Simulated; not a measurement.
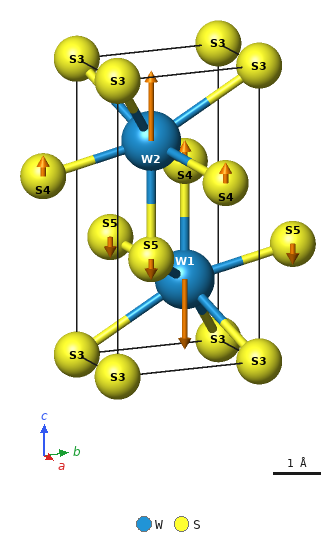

A relaxation of crystalline W2S3 (built on the A-type sesquioxide_164 type) (coarse preliminary run). The starting structure is drawn; orange arrows show the displacements (the part carried along by the change of the cell is left out), magnified 3 times.

Style: ball-and-stick. Shown: the cell of the calculation, from a free direction.

Case: A-type sesquioxide type (P-3m1, No. 164).

Computed with DFT PBE, scalar-relativistic, plane waves, PAW.

The input:
```yaml
crystal:
  lattice:
    - [4.1027200571, 0.0, 0.0]
    - [-2.0513600286, 3.5530597941, 0.0]
    - [0.0, 0.0, 6.3831659772]
  atoms:
    - { symbol: W, position: [0.3333333333, 0.6666666667, 0.245] }
    - { symbol: W, position: [0.6666666667, 0.3333333333, 0.755] }
    - { symbol: S, position: [0.0, 0.0, 0.0] }
    - { symbol: S, position: [0.3333333333, 0.6666666667, 0.645] }
    - { symbol: S, position: [0.6666666667, 0.3333333333, 0.355] }
basis:
  ecutwfc: 420
kpoints:
  mp_grid: { grid: [6, 6, 4] }
hamiltonian:
  xc: pbe
scf:
  occupations: { method: gaussian, width: 0.1 }
  lower_state_search: "off"
output:
  forces: true
  stress: true
  eigenvalues: true
relax:
  adjacent_minimum: "off"
  f_tol: 0.04
  max_steps: 70
  cell: { stress_tol: 0.4 }
```

Command:
```bash
dft run input.yaml --threads 1 --pin off --max-ram 2560MiB --backend cpu --events-out ev --progress --plain --runs-dir out
```

Atoms of which element are displaced furthest, and by how much?

Answer. Tungsten: up to 0.51 Å, against 0.15 Å for sulfur.

What did the optimiser do to the structure, and how much energy did it gain?

Answer. The energy falls by 1.987 eV per cell of the calculation in 9 accepted moves (11 points after the start). The largest force component goes from 0.47 to 0.0043 eV/Å. Pressure: −13.58 GPa at the start and −0.01 GPa at the end. The line search rejected the trial step at point 5 of the run, counted from 0. At 1 point the geometry stayed and the basis and grid were re-selected for the new cell (energy shift of 1.3 meV per cell of the calculation at most each time). The largest moves relative to the cell, 0.51 Å, are those of W1 and W2. W2 goes along +c. By element the largest moves are W 0.51 Å, S 0.15 Å. Cell: a = b 4.103 → 4.125 Å (+0.6 %), c 6.383 → 5.437 Å (−14.8 %). Volume −13.9 %. Some distances before and after: W1–S4 3.830 → 2.605 Å, W1–W2 3.923 → 2.898 Å, W1–S3 2.838 → 2.521 Å, W1–S4 (another image) 2.553 → 2.832 Å. New near contacts form: W1–S4 (3.83 → 2.60 Å), W1–W2 (3.92 → 2.90 Å), W2–S5 (3.83 → 2.60 Å). Bond angles that change, for instance: W1–S3–W2 87.4° → 70.2°, W1–S3–W1 92.6° → 109.8°, W1–S4–W2 106.5° → 111.8°. The space group stays P-3m1 (No. 164).

The PBE cell relaxation behind this (5 atoms in its input) took 88 s of wall time on one thread of Arm Neoverse N1, with a peak memory of 0.37 GiB. The host was shared, so the time is rough. The program was a development build.
